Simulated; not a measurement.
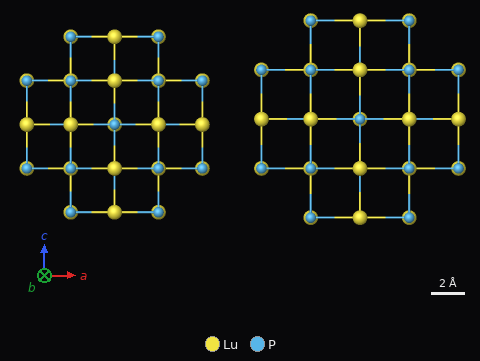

Two geometries of crystalline LuP (built on the rocksalt type), drawn at one scale. One is the start of a relaxation, the other its converged end. The picture is a ball-and-stick view of the conventional cell (4 times the calculation's cell), seen along the b axis. Lengths and directions refer to the drawn axes.

Theory: DFT, PBEsol, plane waves, PAW. Settings: plane-wave cutoff 420 eV; k-point mesh 6 × 6 × 6; occupations fermi dirac; smearing width 0.03 eV; no spin polarisation; cell and atoms relaxed; force threshold 0.01 eV/Å; at most 120 steps.

Question: Which geometry has the lower energy?

Answer: The left one is the relaxed one. Over 5 accepted moves (6 points after the start) the energy falls by 582 meV per atom. All forces vanish by symmetry, so only the cell relaxes. Pressure: −16.98 GPa at the start and −0.03 GPa at the end. At 1 point the geometry stayed and the basis and grid were re-selected for the new cell (energy shift of 0.9 meV per atom at most each time). No atom moves by more than 0.005 Å relative to the cell. Cell: a = b = c 6.114 → 5.446 Å (−10.9 %). Volume −29.3 %. Among the contacts that change: Lu–P 3.057 → 2.723 Å. The space group stays Fm-3m (No. 225). Cost: 5 s on 2 threads of Arm Neoverse V1, with other jobs on the host, peak memory 0.33 GiB.
